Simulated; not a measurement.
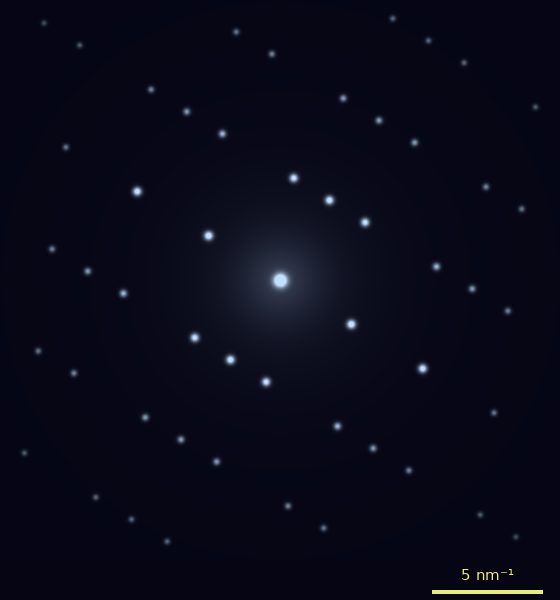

Kinematic zone-axis pattern, calculated for 300 keV electrons with B = 0.8 Å².

### Read the repeat vectors of the pattern off the scale bar.

The spots form a rectangular net whose two shortest vectors correspond to d = 5.20 Å and 2.33 Å, 90.0° apart.

### What is the point symmetry of the pattern, intensities included?

2mm.

### What was simulated?

This cannot be fixed from one zone alone; the pattern is [210] of Nb, space group Pm-3n (No. 223), a = 5.20 Å. The net vectors are 0 0 1 (itself extinct) and 1 -2 0. Structure: the end point of a relaxation with DFT, LDA (PW92), plane waves (420 eV) with PAW, scalar-relativistic; the starting structure was generated, so it need not be a known form of this composition.

Time and hardware: the run behind this (8 atoms in its input) took 19 s on 2 threads (processor not recorded). The program was a development build.
